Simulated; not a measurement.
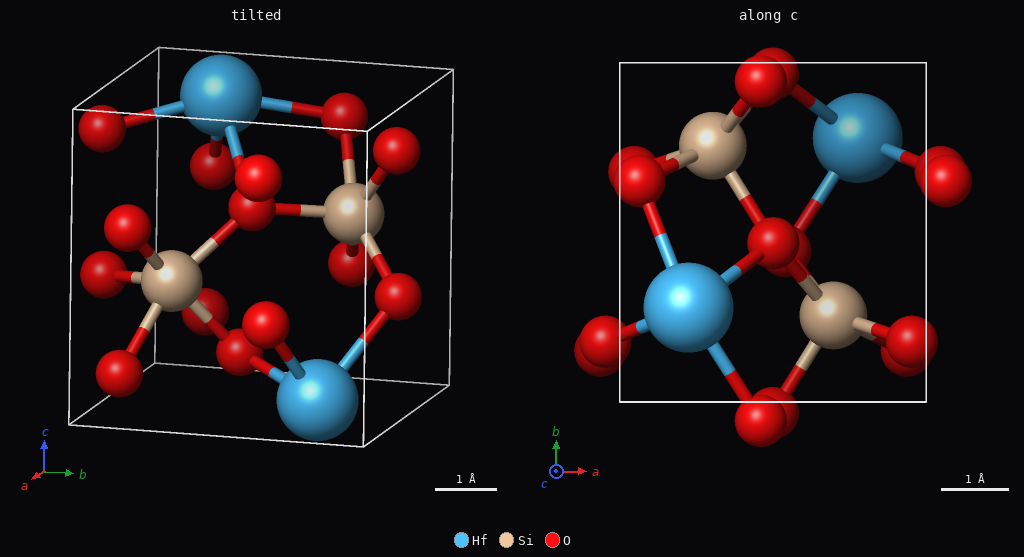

The crystal in a ball-and-stick representation, seen slightly off an axis and along the c axis. The frame is the conventional unit cell; atoms at its boundary are shown with their periodic copies.

HfSiO4, space group P2_1 (No. 4), a = 4.601 Å, b = 5.092 Å, c = 5.295 Å, α = 90.00°, β = 92.35°, γ = 90.00°. The cell started as a structure type filled with these elements by a generator (whether the compound takes this form wasn't checked). Earlier steps of the study, as a rule a relaxation of our own, may have changed the cell and positions, so they can lie some per cent off the listed ones. It was run through an electronic-structure code as a DFT input.

This one geometry was computed with an electronic-structure code (DFT, plane waves, PAW) at five levels of theory: HSE06, r2SCAN, PBE0, PBE with spin-orbit coupling and PBE. It was relaxed beforehand with r2SCAN.

**Which level gives the highest pressure at this volume, and what does that say about its equilibrium volume?**

Highest: PBE with spin-orbit coupling (6.4 GPa) and PBE (6.6 GPa), which points to the largest equilibrium volume. Lowest, with the smallest volume: HSE06 (-0.4 GPa), r2SCAN (0.0 GPa) and PBE0 (-0.4 GPa). Levels within 0.5 GPa of each other can't be told apart.

**How does the band gap change with the level of theory?**

PBE with spin-orbit coupling: a gap of 3.60 eV, indirect; PBE: a gap of 3.64 eV, indirect; r2SCAN: a gap of 4.17 eV, indirect; HSE06: a gap of 5.30 eV, indirect; PBE0: a gap of 6.07 eV, indirect.

**Collect the results in a table.**

| level | cutoff (eV) | k-mesh of the run's cell | gap (eV) | pressure (GPa) |
| --- | --- | --- | --- | --- |
| HSE06 | 420 | 4×4×4 | 5.30 | -0.4 |
| r2SCAN | 500 | 6×6×6 | 4.17 | 0.0 |
| PBE0 | 420 | 4×4×4 | 6.07 | -0.4 |
| PBE with spin-orbit coupling | 420 | 6×6×6 | 3.60 | 6.4 |
| PBE | 420 | 6×6×6 | 3.64 | 6.6 |

Gaps are taken on the k-mesh, the band path or extra points of each run.

Timing: 5 timed runs behind this (inputs of 12 atoms) took 6.9 s to 2.4 min of wall time each (median 26 s), on one NVIDIA H100 GPU, with 2 threads of AMD EPYC 7R13 (Zen 3). For example: r2SCAN single point, 6.9 s; PBE band structure, 16 s; HSE06 single point, 87 s; PBE0 single point, 2.4 min. The times give a sense of scale, and aren't a controlled comparison. The hosts were shared, so the times are rough. The program was a development build.
